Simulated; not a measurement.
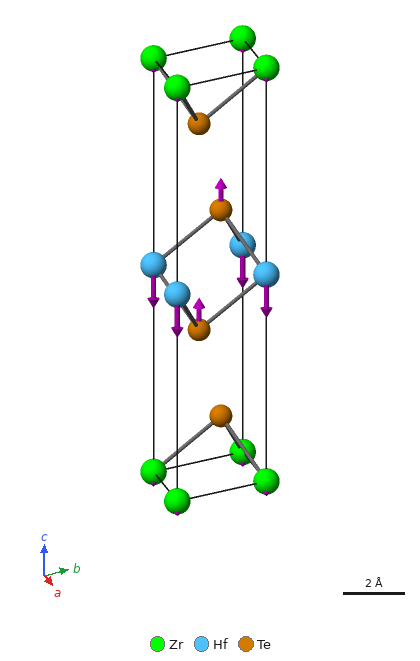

One vibrational mode of crystalline HfZrTe$_{4}$ (a generated structure) at the zone centre. The purple arrows are the displacements of the atoms (eigenvector over the root of the mass), of arbitrary overall length and sign. A ball-and-stick model of the cell of the calculation, seen slightly off an axis.

The calculation used an electronic-structure code, DFT PBE, scalar-relativistic, plane waves, PAW.

Input
```yaml
crystal:
  lattice:
    - [3.9655257177, 2.88e-08, 0.0]
    - [-1.9827628838, 3.4342459965, 0.0]
    - [0.0, 0.0, 14.2376710452]
  atoms:
    - { symbol: Zr, position: [0.0, 0.0, 0.0] }
    - { symbol: Hf, position: [0.0, 0.0, 0.5] }
    - { symbol: Te, position: [0.3333333333, 0.6666666667, 0.1268963214] }
    - { symbol: Te, position: [0.3333333333, 0.6666666667, 0.6249755942] }
    - { symbol: Te, position: [0.6666666667, 0.3333333333, 0.3750244058] }
    - { symbol: Te, position: [0.6666666667, 0.3333333333, 0.8731036786] }
basis:
  ecutwfc: 420
kpoints:
  mp_grid: { grid: [12, 12, 4] }
hamiltonian:
  xc: pbe
scf:
  occupations: { method: fermi_dirac, width: 0.15 }
output:
  eigenvalues: true
phonons:
  method: dfpt
  eigenvectors: true
  qmesh: [2, 2, 1]
  temperatures: { t_max: 1000, t_step: 100 }
  qpath:
    path:
      - [[0.0, 0.0, 0.0], [0.5, 0.0, 0.0], [0.33333333, 0.33333333, 0.0], [0.0, 0.0, 0.0], [0.0, 0.0, 0.5], [0.5, 0.0, 0.5], [0.33333333, 0.33333333, 0.5], [0.0, 0.0, 0.5]]
      - [[0.5, 0.0, 0.5], [0.5, 0.0, 0.0]]
      - [[0.33333333, 0.33333333, 0.5], [0.33333333, 0.33333333, 0.0]]
    npoints: 8
```

Run as
```bash
dft run input.yaml --threads 4 --pin off --max-ram 8192MiB --backend cpu --events-out ev --progress --plain --runs-dir out
```

The frequencies depend somewhat on the k-mesh and the smearing.

### Give the symmetry, activity and frequency of this mode.

This is the A₂u mode at 174 cm⁻¹, optical level 9 of 10, counted from below, infrared-active by symmetry. All motion is along c; the kinetic energy is shared as Hf 58 %, Te 41 %, Zr 1 %. The crystal is a metal, so free carriers screen the infrared response.

Limits of the set-up: layers or molecules are held without a dispersion correction, so any spacing between them is unreliable.

Timing: the PBE phonon run behind this took 38 min of wall time on 4 threads of Arm Neoverse N1, with a peak memory of 4.9 GiB. The host was shared with other jobs. The program was a development build.
